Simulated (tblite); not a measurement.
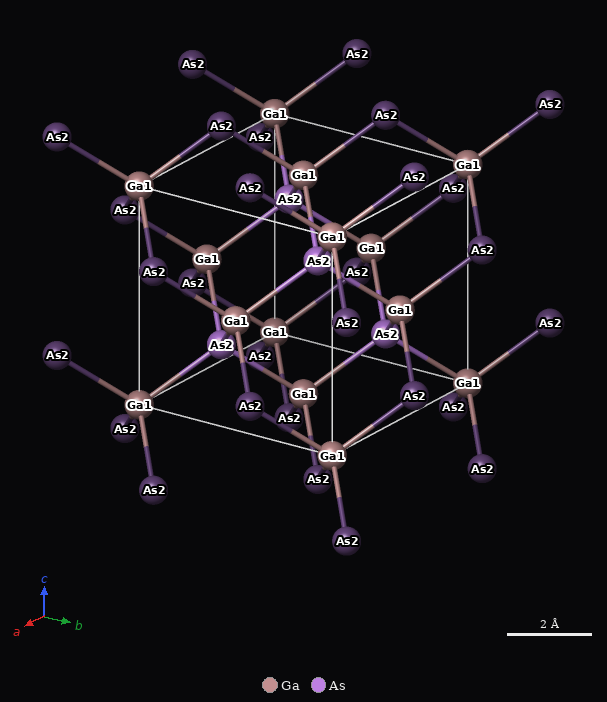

*The input geometry (ball-and-stick view of the cell 4 times as large as that of the calculation, set on its symmetry axes, seen at an oblique angle; neighbours outside the cell are drawn fainter; atoms are numbered from 1 in the order of the input).*

# Run report: GaAs, single-point calculation

The run: single-point calculation of GaAs (F-43m, 2 atoms in the cell). Method and program: with the settings of its input (tblite 0.8.0).

The structure was built on a prototype by a generator. The run did not end well. The geometry comes from this level: r2SCAN.

**The input**
```python
import json
from ase import Atoms
from ase.build import make_supercell
from ase.units import Bohr, GPa, Hartree
from tblite.interface import Calculator

atoms = Atoms(['Ga', 'As'],
              cell=[[0.0, 2.833085, 2.833085], [2.833085, 0.0, 2.833085], [2.833085, 2.833085, 0.0]],
              scaled_positions=[[-0.0, 0.0, 0.0], [0.25, 0.25, 0.25]],
              pbc=True)
cluster = make_supercell(atoms, [[-2, 2, 2], [-2, -2, 2], [2, -2, 2]])
calc = Calculator('GFN2-xTB', cluster.numbers, cluster.positions / Bohr, lattice=cluster.cell[:] / Bohr, periodic=cluster.pbc)
calc.set('temperature', 0.02 / Hartree)
calc.set('max-iter', 2)
res = calc.singlepoint()
levels = res.get('orbital-energies') * Hartree
nv = round(res.get('orbital-occupations').sum() / 2)
cells = len(cluster) // len(atoms)
out = {'energy_per_cell': res.get('energy') * Hartree / cells, 'homo': levels[nv - 1], 'lumo': levels[nv],
       'stress': (-res.get('virial') * Hartree / cluster.get_volume() / GPa).tolist(), 'charges': res.get('charges')[:len(atoms)].tolist(), 'electrons': 2 * nv / cells}
json.dump(out, open('results.json', 'w'))
for key, value in out.items():
    print(key, value)
```

Machine: 1 thread of Arm Neoverse V1, 24 GiB of memory available, shared host.

Launched with:
```bash
python run.py
```

**What the program printed**
```
------------------------------------------------------------
  cycle        total energy    energy error   density error
------------------------------------------------------------
      1     -111.3042539288  -1.1171368E+02   2.1220169E-01
      2     -113.9935479440  -2.6892940E+00   1.4856408E-01
------------------------------------------------------------

 total:                                   4.596 sec
tblite.exceptions.TBLiteRuntimeError: SCF not converged in 2 cycles
```

**Outcome**

```json
{"quantity": "outcome", "value": "not converged"}
{"quantity": "space group (tolerance 0.01 Å)", "value": "F-43m (216)"}
{"quantity": "wall time", "value": "5.2 s"}
{"quantity": "peak memory", "value": "0.14 GiB"}
```

Some settings of this run were drawn to be unusual or wrong. The run did not converge. Its last values aren't those of a finished run.
